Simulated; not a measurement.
# Calculations on Al48O73

### Relaxation

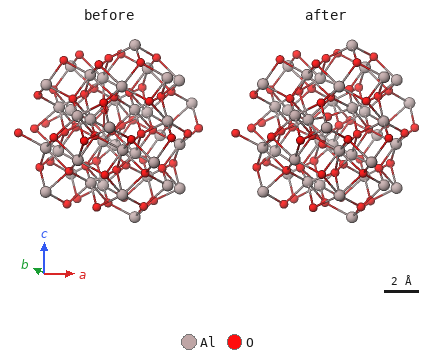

The structure of a defect cell of composition Al$_{48}$O$_{73}$ (cell charge −1) before (left) and after (right) a relaxation, at one scale.

A ball-and-stick model of the atoms within 5.8 Å of the atom that moves most (axes of the cell of the calculation (origin shifted)), seen slightly off an axis.

These are results of an electronic-structure code, DFT, PBEsol, PAW, plane waves, not measurements. Set-up: plane-wave cutoff 420 eV; k-point mesh 1 × 1 × 1; mesh shifted by (0.25, 0.25, 0.25); collinear spin; atoms relaxed in a fixed cell; force threshold 0.03 eV/Å; at most 80 steps.

**Describe what moved and what it gained.**

Over 22 geometry steps the energy falls by 6.285 eV per cell of the calculation. Largest force component: 6.2 eV/Å at the start, 0.026 eV/Å at the end. The largest moves, 0.95 Å, are those of O atoms. Largest moves by element: O 0.95 Å, Al 0.12 Å. The lattice vectors keep their values. Among the contacts that change: Al–O 1.940 → 2.812 Å, Al–O 2.552 → 1.851 Å, Al–O 2.610 → 1.985 Å, Al–O 1.891 → 2.458 Å. New near contacts form, among them: Al–O (2.55 → 1.85 Å), Al–O (2.61 → 1.99 Å). Near contacts open, among them: Al–O (1.89 → 2.46 Å), Al–O (1.94 → 2.81 Å). Bond angles that change, for instance: O–Al–O 91.4° → 121.8°, O–Al–O 84.9° → 109.4°, O–Al–O 80.7° → 103.8°.

Limits of the set-up: the cell is charged, on a uniform background, and energies carry no finite-size correction.

### Relaxation

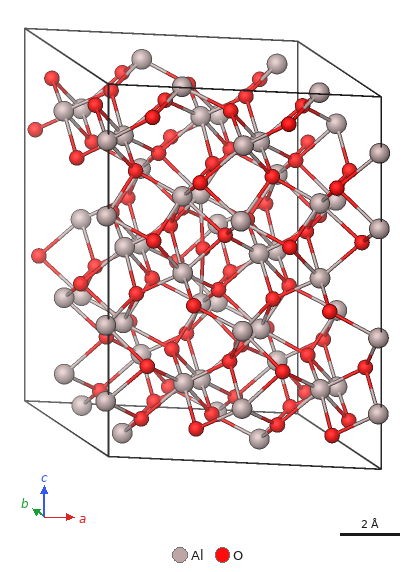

This is the input geometry for a relaxation of a defect cell of composition Al$_{48}$O$_{73}$. Style: ball-and-stick. Shown: the cell of the calculation (origin shifted), slightly off an axis.

These are results of DFT, PBEsol, PAW, plane waves, not measurements.

Set-up: plane-wave cutoff 420 eV; k-point mesh 1 × 1 × 1; mesh shifted by (0.25, 0.25, 0.25); no spin polarisation; atoms relaxed in a fixed cell; force threshold 0.03 eV/Å; at most 80 steps.

```xyz
121
Lattice="9.5479 0.0000 0.0000 -4.7739 8.2687 0.0000 0.0000 0.0000 13.0136" Properties=species:S:1:pos:R:3 pbc="T T T"
Al    2.4227    1.3525    2.4000
Al    0.0066    5.4902    2.4306
Al    7.2035    1.3907    2.3937
Al    4.7753    5.5081    2.4252
Al   -0.0348    2.7390    0.2484
Al   -2.3773    6.8863    0.2370
Al    4.7569    2.7748    0.2572
Al    2.3517    6.8741    0.2391
Al   -0.0034    2.7553    4.0991
Al   -2.3882    6.9146    4.0716
Al    4.8016    2.7495    4.1107
Al    2.3773    6.8637    4.0839
Al    0.0432    2.7598    6.7470
Al   -2.4070    6.8921    6.7421
Al    4.7536    2.7537    6.7393
Al    2.3889    6.8690    6.8050
Al   -0.0027    0.0158    4.5845
Al   -2.3836    4.1460    4.5770
Al    4.7882    0.0036    4.6066
Al    2.4029    4.1258    4.6062
Al    4.7722    8.2605    1.9337
Al    7.1802    4.0998    1.9178
Al    0.0006    8.2548    1.9052
Al    2.3965    4.1147    1.9450
Al   -4.7397    8.2579    8.4064
Al    7.1349    4.1470    8.4220
Al    4.7286    0.0337    8.4375
Al    2.3795    4.1339    8.4283
Al    0.0383    0.0355   11.0390
Al    7.1557    4.1322   11.1002
Al    4.8208    0.0094   11.0920
Al    2.3937    4.1624   11.1331
Al    2.3651    1.4081    8.9104
Al   -0.0147    5.5120    8.9176
Al    7.1809    1.3965    8.8887
Al    4.7743    5.5245    8.9314
Al    2.3827    1.3837    6.2385
Al   -0.0129    5.5066    6.2744
Al    7.1939    1.3826    6.2798
Al    4.7562    5.4908    6.2754
Al    2.3660    1.3836   12.7489
Al    0.0336    5.4923   12.7416
Al    7.1677    1.4047   12.7609
Al    4.7728    5.4857   12.7985
Al   -0.0001    2.7764   10.6331
Al   -2.3873    6.8842   10.6071
Al    4.7714    2.7579   10.6428
Al    2.4201    6.8819   10.6216
O    -3.3149    8.2450    3.2279
O    -0.9036    4.1513    3.2774
O     6.1951    0.0025    3.2593
O     3.8154    4.1438    3.2187
O     3.1336    0.1275    1.0894
O     0.7428    4.2421    1.0785
O     7.9003    0.1076    1.0818
O     5.5077    4.2655    1.1078
O     8.8090    1.2636    3.2630
O     6.4140    5.3769    3.2693
O     4.0533    1.2599    3.2553
O     1.6266    5.3732    3.2605
O     1.6766    2.8697    3.2327
O    -0.7198    6.9744    3.2222
O     6.4249    2.9041    3.2375
O     4.0817    6.9964    3.2230
O     0.9354    1.3708    1.0783
O    -1.4498    5.5219    1.0898
O     5.6993    1.4042    1.0788
O     3.3010    5.5287    1.0878
O     1.6534    0.1142    7.5881
O    -0.7427    4.2998    7.6034
O     6.4253    0.1103    7.5875
O     4.0128    4.2306    7.5917
O     0.7365    1.5028    5.4116
O    -1.6252    5.6319    5.4015
O     5.5169    1.5218    5.4472
O     3.1077    5.6351    5.4275
O    -1.4885    2.7575    5.4002
O    -3.8765    6.8674    5.4006
O     3.3353    2.7438    5.4156
O     0.9467    6.8864    5.4307
O    -0.6912    1.4601   11.9480
O    -3.1420    5.6277   11.8987
O     4.0410    1.4797   11.9630
O     1.6428    5.6033   11.9132
O    -1.6565    2.8831    9.7605
O    -4.0292    7.0065    9.7768
O     3.1019    2.8828    9.7830
O     0.7096    7.0136    9.7440
O     3.1191    2.6753    1.0695
O     0.6894    6.7706    1.0629
O     7.9218    2.6441    1.0721
O     5.4807    6.7785    1.0826
O     3.8604    1.4272    7.6187
O     1.4417    5.5073    7.6075
O     8.6501    1.4434    7.5834
O     6.2532    5.4880    7.5780
O     1.6650    2.6414    7.5984
O    -0.7355    6.7483    7.6052
O     6.4376    2.6397    7.6141
O     4.0817    6.7761    7.6190
O     0.7250    4.0224    5.4243
O    -1.6665    8.1480    5.4411
O     5.5161    4.0342    5.3939
O     3.0976    8.1462    5.4573
O     1.4668    2.7443   11.9515
O    -0.9595    6.8847   11.9347
O     6.2728    2.7650   11.9739
O     3.8522    6.8925   11.9294
O    -1.4645    8.2558    9.7257
O     0.9307    4.1117    9.7895
O     8.0963    0.0002    9.7631
O     5.7277    4.1200    9.7570
O     0.7618    1.2595    9.7575
O    -1.6773    5.3855    9.7930
O     5.5588    1.2315    9.7825
O     3.1495    5.4062    9.7596
O    -0.7124    4.0219   11.9186
O    -3.1091    8.1542   11.9546
O     4.0150    3.9897   11.9450
O     1.6590    8.1643   11.9367
O     2.5191    3.9710    6.5498
```

Where does the relaxation end?

Answer. O121 moves most: 1.10 Å roughly along [2 −1 2]. By element the largest moves are O 1.10 Å, Al 0.27 Å. The lattice vectors keep their values. Near-neighbour distances that change, for instance: Al20–O121 1.953 → 2.870 Å, Al28–O72 1.838 → 2.626 Å, Al15–O121 2.552 → 1.935 Å, O72–O121 1.840 → 1.425 Å. New near contacts form, among them: Al15–O121 (2.55 → 1.93 Å). Near contacts open, among them: Al20–O121 (1.95 → 2.87 Å), Al28–O72 (1.84 → 2.63 Å). Bond angles that change, for instance: O87–Al28–O121 126.7° → 91.5°, O110–Al28–O121 137.1° → 171.8°, O116–Al28–O121 133.6° → 102.4°. The energy falls by 5.853 eV per cell of the calculation in 15 geometry steps. Largest force component: 4.7 eV/Å at the start, 0.011 eV/Å at the end. Cost: 25 s on 1 × NVIDIA GB300 Max-Q with 8 threads of Arm Neoverse-V2, peak memory 2.1 GiB.

The end point in the same view:

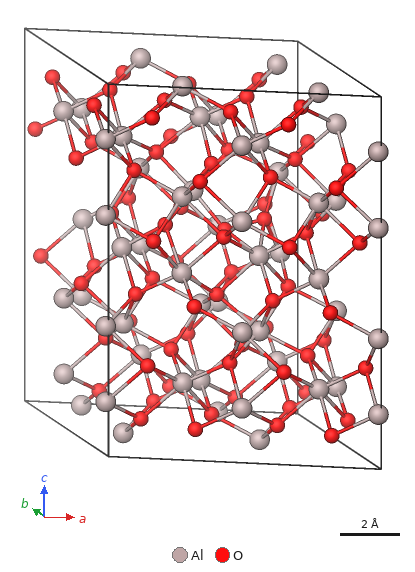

### Defect

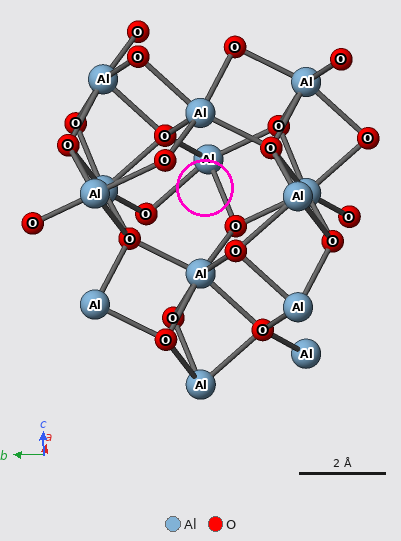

Perfect Al₂O₃. The picture is a ball-and-stick view of the atoms within 4.6 Å of one point, in a slice 5.0 Å thick across the line of sight, seen from a free direction.

The calculation used DFT, PBEsol, PAW, plane waves. Set-up: plane-wave cutoff 420 eV; k-point mesh 1 × 1 × 1; mesh shifted by (0.25, 0.25, 0.25); collinear spin. Fermi-Dirac smearing of 0.01 eV. A uniform background neutralises the charged cell. The axes drawn are those of the host's conventional cell.

An extra oxygen atom is put between the host's atoms (an interstitial) at the ringed place, in charge state −1. The supercell has 120 sites, and the atoms are relaxed at the host's cell.

### How do the neighbours respond?

The O atom starts at a place that has, in the undisturbed host, about 6 O at 1.85 to 2.13 Å, 2 Al at 1.85 to 2.02 Å around it and ends with 3 Al at 1.85 to 1.99 Å, 2 O at 1.89 to 2.16 Å. Of the host's atoms, an oxygen atom moves furthest from its site, by 0.97 Å. The O atom itself moves about 0.96 Å from where it was put, the exact value depending on how a shift of the host is counted. The cell's net moment is 1.00 μB.

The relaxed defect, seen from the same direction:

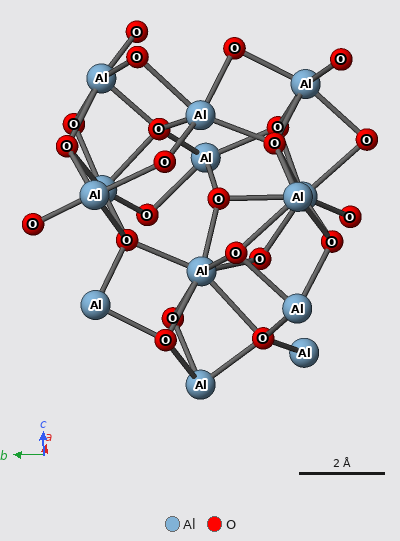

Limits of the set-up: the cell is charged, on a uniform background, and energies carry no finite-size correction.

### Defect

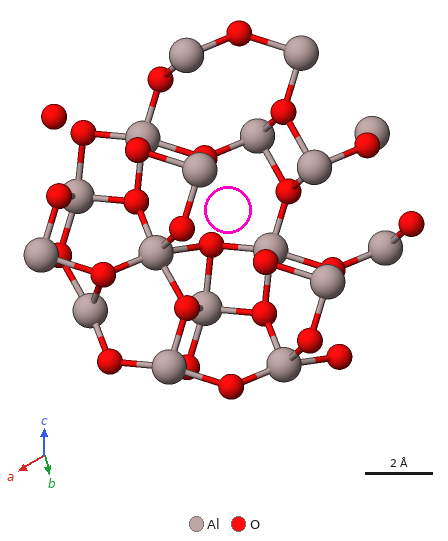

Perfect Al2O3. The picture is a ball-and-stick view of the atoms within 6.0 Å of one point, in a slice 3.4 Å thick across the line of sight, seen from a free direction.

Method: DFT, PBEsol, PAW, plane waves. Settings: plane-wave cutoff 420 eV; k-point mesh 1 × 1 × 1; mesh shifted by (0.25, 0.25, 0.25); no spin polarisation. Fermi-Dirac smearing of 0.01 eV. A uniform background neutralises the charged cell. The axes drawn are those of the host's conventional cell.

An extra oxygen atom is put between the host's atoms (an interstitial) at the ringed place, in charge state −2. The supercell has 120 sites, and the atoms are relaxed at the host's cell.

How do the neighbours respond?

Answer. The O atom starts at a place that has, in the undisturbed host, about 6 O at 1.85 to 2.13 Å, 2 Al at 1.85 to 2.02 Å around it and ends with 4 Al at 1.87 to 1.97 Å, 2 O at 2.16 to 2.19 Å. Of the host's atoms, an oxygen atom moves furthest from its site, by 1.13 Å. The O atom itself moves about 0.85 Å from where it was put, the exact value depending on how a shift of the host is counted.

The relaxed defect, seen from the same direction:

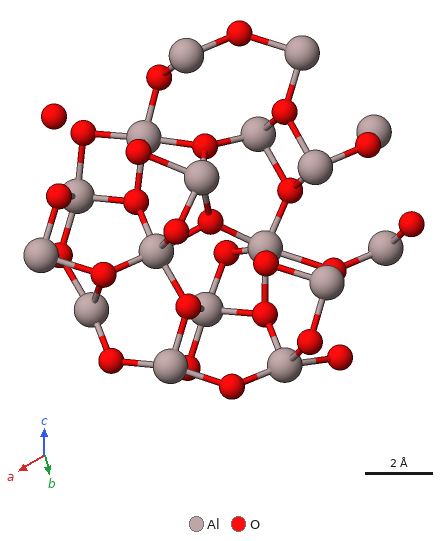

Limits of the set-up: the cell is charged, on a uniform background, and energies carry no finite-size correction.
